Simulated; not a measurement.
Ni (Fddd, No. 70): the geometry relaxed with DFT, RPBE, plane waves (420 eV) with PAW, scalar-relativistic; the starting structure was generated, so it need not be a known form of this composition.

```xyz
8
Lattice="2.4579 0.0000 0.0000 0.0000 4.3828 0.0000 0.0000 0.0000 8.4117" Properties=species:S:1:pos:R:3 pbc="T T T"
Ni    1.2289    2.1914    4.2059
Ni    1.8434    1.0957    2.1029
Ni    1.2289    0.0000    0.0000
Ni    1.8434    3.2871    6.3088
Ni    0.0000    2.1914    0.0000
Ni    0.6145    1.0957    6.3088
Ni    0.0000    0.0000    4.2059
Ni    0.6145    3.2871    2.1029
```

What will a projected-potential map along [010] show? Computed as the sum of neutral-atom potentials (tabulated electron scattering factors, B = 0.5 Å²) projected along the beam and smoothed by 0.25 Å; brighter is more positive.

The columns repeat on a centred rectangular net of 1.23 × 4.21 Å (plane group c2mm). All columns are alike (Ni). The shortest distance between visible columns is 1.23 Å in projection. Along the beam the structure repeats every 4.38 Å (by the cell; the image doesn't show it).

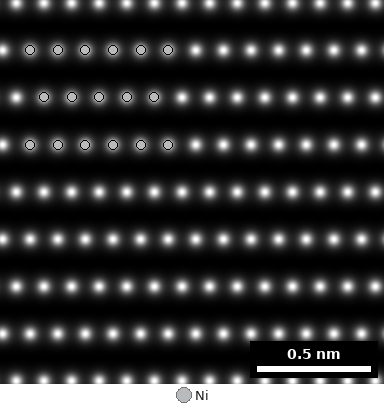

The simulated image, with the columns of the model marked in one corner.

What mean inner potential do neutral atoms give for this crystal?

About 28 V (the sum of the forward scattering factors over the cell volume; bonding usually lowers the true value).

Cost: the RPBE relaxation behind this (2 atoms in its input) took 4.3 min of wall time on 2 threads (processor not recorded). The program was a development build.
